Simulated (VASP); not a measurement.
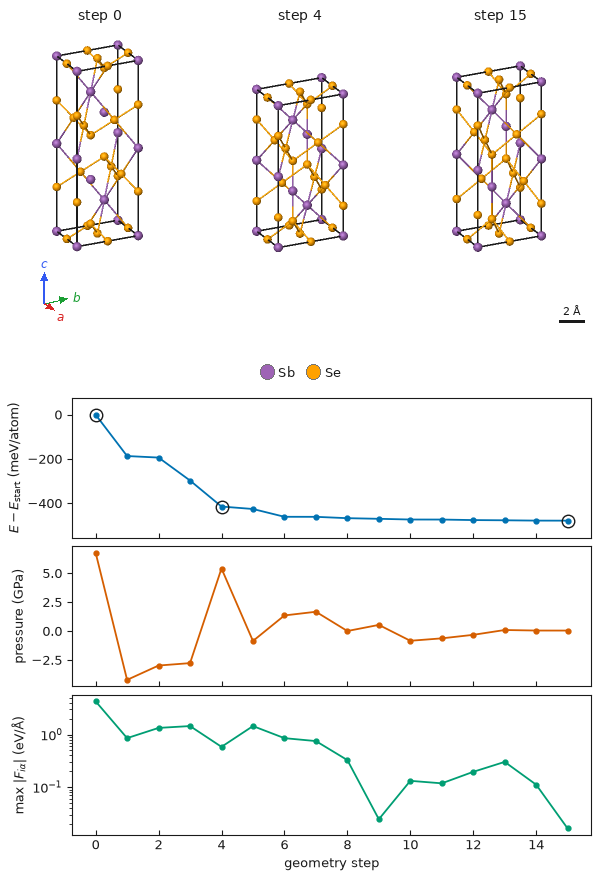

Frames of a relaxation of solid Sb2Se5 (a generated structure, set up in R-3m), marked on the history of the run. A ball-and-stick model of the conventional cell (3 times the calculation's cell), seen slightly off an axis. Lengths and directions refer to the drawn axes.

The run lets cell and atoms move.

Theory: Kohn-Sham DFT of a periodic cell, PBE, VASP PAW PBE potentials, recommended in VASP.

Input
```
PREC = Normal
ENCUT = 520
EDIFF = 1E-4
ISMEAR = 0
SIGMA = 0.15
LREAL = F
LASPH = T
NELM = 60
ALGO = Fast
ISIF = 3
LWAVE = F
LCHARG = F
GGA = PE
IBRION = 2
NSW = 24
EDIFFG = -0.08
```

Launched with:
```bash
cat potpaw_PBE.64/Sb/POTCAR potpaw_PBE.64/Se/POTCAR > POTCAR
mpirun -np 1 vasp_std > vasp.out
```

Describe the path.

The largest moves relative to the cell, 0.56 Å, are those of Se atoms. Sb stays in place. The volume changes by −5.2 %, with a = b 6.979 → 7.251 Å (+3.9 %), c 14.667 → 12.884 Å (−12.2 %). Some distances before and after: Sb–Se 3.708 → 2.698 Å, Se–Se 2.335 → 2.633 Å, Sb–Se 3.168 → 2.999 Å. New near contacts form: Sb–Se (3.71 → 2.70 Å). Bond angles that change, for instance: Se–Se–Se 96.7° → 87.0°, Se–Sb–Se 113.2° → 105.6°, Se–Sb–Se 66.8° → 74.4°. The space group stays R-3m (No. 166). The energy falls by 478 meV per atom in 15 geometry steps. The largest force component goes from 4.3 to 0.016 eV/Å. Pressure: 6.77 GPa at the start and 0.05 GPa at the end. From step 0 to 4: Se atoms move most (0.48 Å), volume −8.6 %, energy −415 meV per atom. From step 4 to 15: Se atoms move most (0.04 Å), volume +3.8 %, energy −63.7 meV per atom.

```
step  E − E(0), meV/atom  largest force component, eV/Å  pressure, GPa  volume, Å³/atom
   0                0.00                         4.2910           6.77           29.462
   1             -186.61                         0.8553          -4.21           35.066
   2             -193.55                         1.3386          -2.97           33.973
   3             -297.21                         1.4517          -2.76           32.203
   4             -414.64                         0.5839           5.41           26.915
   5             -425.72                         1.4509          -0.85           29.645
   6             -460.90                         0.8544           1.36           28.279
   7             -461.08                         0.7517           1.67           28.116
   8             -467.15                         0.3267           0.01           28.994
   9             -470.02                         0.0244           0.54           28.656
  10             -473.22                         0.1317          -0.83           29.153
  11             -473.38                         0.1180          -0.62           29.066
  12             -475.74                         0.1954          -0.32           28.667
  13             -476.70                         0.3018           0.10           28.170
  14             -478.13                         0.1112           0.05           28.021
  15             -478.36                         0.0163           0.05           27.940
```

Cost: the PBE cell relaxation behind this (7 atoms in its input) needed 2.9 min (wall time) on one MPI rank of Intel Xeon Platinum 8488C (Sapphire Rapids). The host was shared with other jobs, which can slow a run.
